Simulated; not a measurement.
## Electronic structure of AgO in real space

The calculation's input:

```
crystal:
  lattice:
    - [4.2604465789, 0.0, 0.0]
    - [0.0, 4.2604465789, 0.0]
    - [0.0, 0.0, 3.5451842312]
  atoms:
    - { symbol: Ag, position: [0.5, 0.0, 0.9014016349] }
    - { symbol: Ag, position: [0.0, 0.5, 0.0985983651] }
    - { symbol: O, position: [0.0, 0.0, 0.0] }
    - { symbol: O, position: [0.5, 0.5, 0.0] }
basis:
  ecutwfc: 420
kpoints:
  mp_grid: { grid: [12, 12, 14] }
hamiltonian:
  xc: pbe
scf:
  occupations: { method: gaussian, width: 0.1 }
output:
  forces: true
  stress: true
  eigenvalues: true
  write_density: true
  write_potential: true
  elf: true
  volumetric_format: npy
relax:
  adjacent_minimum: "off"
  f_tol: 0.01
  max_steps: 80
  cell: { stress_tol: 0.05 }
```

Launched as:

```sh
dft run input.yaml --threads 1 --pin off --max-ram 2048MiB --backend cpu --events-out ev --progress --plain --runs-dir out
```

Below, planes, directions and counts refer to the conventional cell (a = 4.26 Å, b = 4.26 Å, c = 3.57 Å, α = 90.00°, β = 90.00°, γ = 90.00°).

The fields are those of the relaxed geometry.

Space group P4/nmm; a structure generated by program, which may or may not match a known phase.

Level of theory: DFT PBE, scalar-relativistic, plane waves, PAW.

The density is the valence pseudo-density of a PAW calculation; it isn't the true density close to the nuclei.

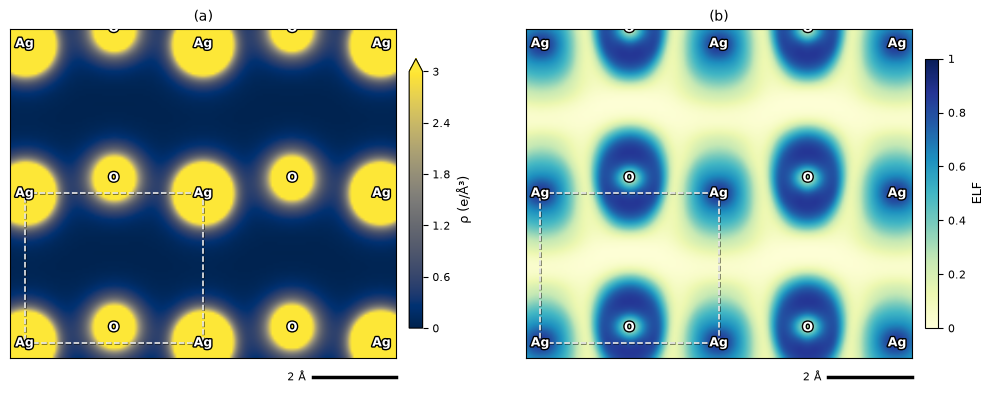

Figure 1. (a) valence pseudo-density; (b) ELF on the (100) plane of the conventional cell.

**Read the bonding off the picture.**

Atoms in the plane: Ag and O. Ag–O (2.16 Å): ρ at the midpoint is about 0.55 e/Å³; the ELF peaks at about 0.80 in the valence shell of O, 0.6 Å from its nucleus, and drops to about 0.15 between the two atoms (no localised pair shows between them). Between the atoms the lowest density in this plane is 0.02 e/Å³. The features right at Ag lie inside the PAW spheres, where the map follows smoothed inner orbitals and isn't to be read closely.

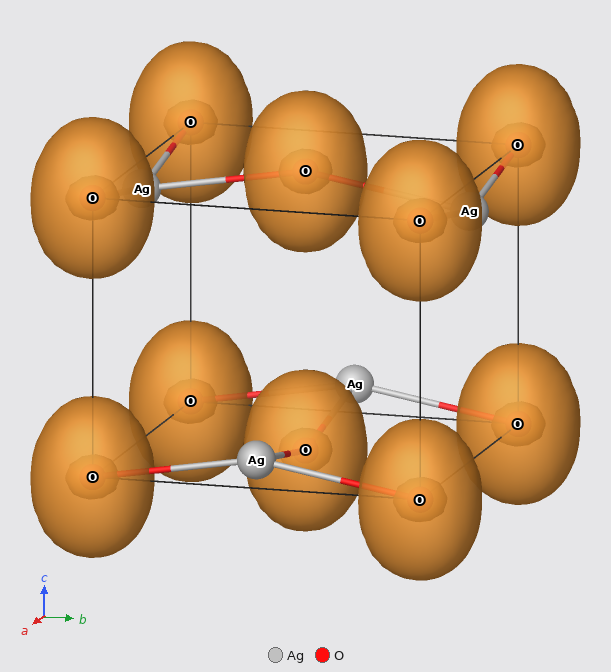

Figure 2. Isosurface of the electron localisation function at 0.65 (orange), seen slightly off an axis. Only the valence region is drawn (cores and ρ < 0.01 e/Å³ removed). Sticks mark near contacts.

**Where are the electrons localised?**

The ELF exceeds this value in two regions wrapped around O (the valence shell of each), counted in one cell of 4 atoms. Any copies at cell faces, edges or corners count once.

**Does the calculation give a band gap?**

It has no gap at the Fermi level at this level of theory.

The PBE cell relaxation behind this (4 atoms in its input) took 2.1 min (wall time) on one thread of Arm Neoverse V2, with a peak memory of 0.57 GiB. The host was shared with other jobs. The program was a development build.
